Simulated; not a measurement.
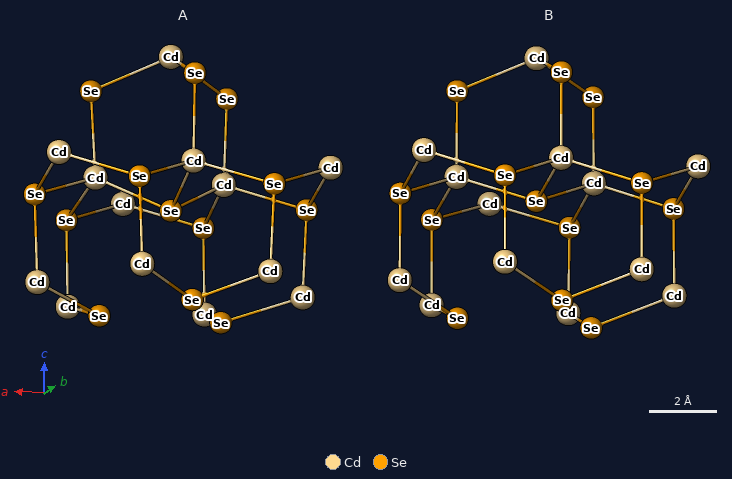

Two geometries of a defect cell of composition Cd47Se48 (cell charge −2), drawn at one scale. One is the start of a relaxation, the other its converged end. The picture is a ball-and-stick view of the atoms within 5.8 Å of the atom that moves most (axes of the cell of the calculation (origin shifted)), seen from a free direction.

Theory: DFT, PBEsol, PAW, plane waves. (plane-wave cutoff 420 eV; k-point mesh 1 × 1 × 1; mesh shifted by (0.25, 0.25, 0.25); no spin polarisation; atoms relaxed in a fixed cell; force threshold 0.03 eV/Å; at most 80 steps)

### Which one is relaxed?

Structure A is the relaxed one. Over 4 geometry steps the energy falls by 0.991 eV per cell of the calculation. The largest force component goes from 0.83 to 0.021 eV/Å. The atom that moves furthest is a Se atom (0.29 Å roughly along −c). Largest moves by element: Se 0.29 Å, Cd 0.20 Å. The cell doesn't change. Among the contacts that change: Cd–Se 2.709 → 2.582 Å, Cd–Se 2.674 → 2.582 Å, Cd–Se 2.597 → 2.672 Å, Cd–Se 2.643 → 2.580 Å. Among the angles between lasting bonds that change: Se–Cd–Se 108.5° → 118.7°, Se–Cd–Se 108.5° → 118.6°, Se–Cd–Se 109.9° → 118.5°. The run took 9.6 s on 1 × NVIDIA GB200 with 8 threads of Arm Neoverse-V2, peak memory 2.7 GiB.

Limits of the set-up: the cell is charged, on a uniform background, and energies carry no finite-size correction.
